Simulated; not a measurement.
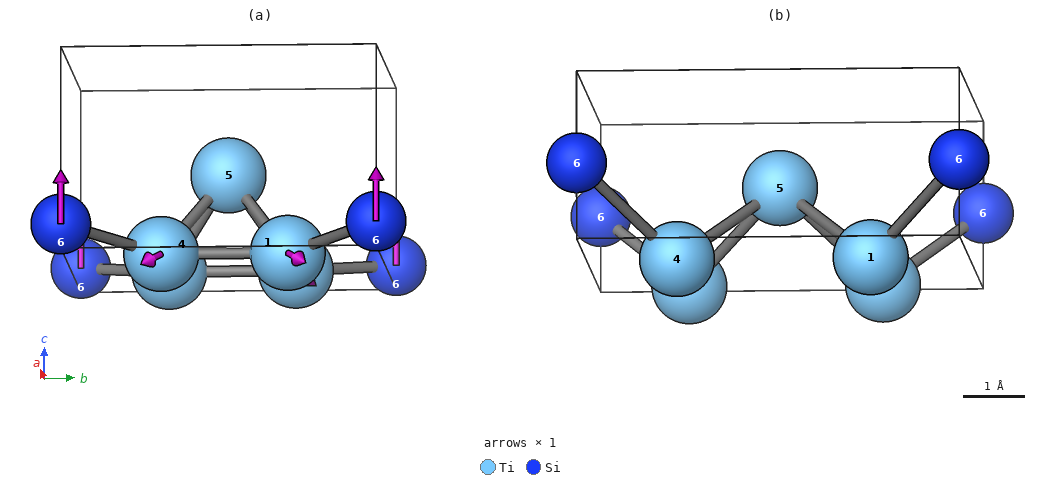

The structure of solid Ti$_{5}$Si (a generated structure, set up in P4mm) (coarse preliminary run) before (left) and after (right) a relaxation, at one scale. The purple arrows give the displacements (the part carried along by the change of the cell is left out), at their true length.

A ball-and-stick model of the cell of the calculation, seen from a free direction.

These are results of an electronic-structure code, DFT PBE, scalar-relativistic, plane waves, PAW, not measurements. Set-up: plane-wave cutoff 420 eV; k-point mesh 4 × 4 × 6; occupations gaussian; smearing width 0.1 eV; no spin polarisation; cell and atoms relaxed; force threshold 0.04 eV/Å; at most 70 steps.

**Describe what moved and what it gained.**

Over 14 accepted moves (17 points after the start) the energy falls by 2337 meV per atom. Largest force component: 4.4 eV/Å at the start, 0.0099 eV/Å at the end. Pressure: 55.09 GPa at the start and 0.10 GPa at the end. The line search rejected the trial step at point 11 of the run, counted from 0. The SCF was repeated twice at an unchanged geometry on a basis and grid sized afresh for the cell, which shifted the energy by 29.6 meV per atom at most. The largest move relative to the cell is that of the Si atom, 0.94 Å along +c. By element the largest moves are Si 0.94 Å, Ti 0.53 Å. The drawn cell changes as follows: a = b 5.260 → 6.381 Å (+21.3 %), c 3.384 → 2.817 Å (−16.8 %); the volume changes by +22.5 %. Near-neighbour distances that change, for instance: Ti–Ti 2.985 → 4.570 Å, Si–Ti 3.809 → 2.635 Å, Ti–Ti 2.110 → 3.231 Å, Ti–Ti 2.089 → 2.684 Å. New near contacts form: Si–Ti (3.81 → 2.64 Å). Near contacts open: Ti–Ti (2.11 → 3.23 Å). Among the angles between lasting bonds that change: Ti–Si–Ti 164.9° → 115.4°, Ti–Ti–Si 135.3° → 179.3°, Ti–Ti–Ti 96.6° → 63.3°. The space group (tolerance 0.01 Å) goes from P4mm (No. 99) to P4/mmm (No. 123).

Run time: the PBE cell relaxation behind this (6 atoms in its input) took 53 s on one thread of AMD EPYC 9R45 (Zen 5), with a peak memory of 0.46 GiB. Command: `dft run input.yaml --threads 1 --pin off --max-ram 2560MiB --backend cpu --events-out ev --progress --plain --runs-dir out`. The host was shared, so the time is rough. The program was a development build.
